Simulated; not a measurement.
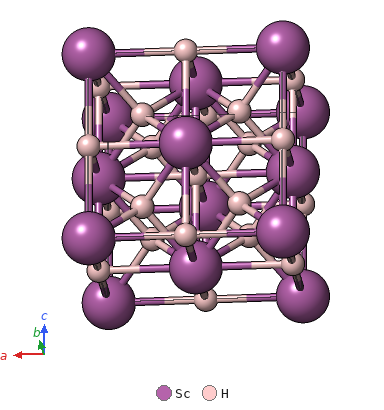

View from a general direction, drawn as a ball-and-stick model. The edges of the conventional unit cell are marked.

ScH₃, space group Fm-3m (No. 225), a = 4.77 Å, b = 4.77 Å, c = 4.77 Å, α = 90.00°, β = 90.00°, γ = 90.00°.

Calculation details: unnamed code, DFT PBEsol, scalar-relativistic, plane waves, PAW; an energy cutoff of 420 eV, k-points about 0.23 Å⁻¹ apart, Gaussian smearing of 0.05 eV, no spin polarisation.

**What is the electronic character?**

No gap: in this calculation bands cross the Fermi level.

**What pressure does the calculation give for this cell?**

The computed pressure is -4.3 GPa (stretched: it would shrink).

Its origin is a structure type filled with these elements by a generator (whether the compound takes this form wasn't checked). The cell was then strained or its atoms displaced on purpose. It went into a calculation with the program.

At this level of theory the cell isn't at rest (stretched, at -4 GPa), so its distances can differ from those at equilibrium, the more so the softer the solid.

The PBEsol single point behind this (4 atoms in its input) needed 0.27 s on 4 threads (processor not recorded). The program was a development build.
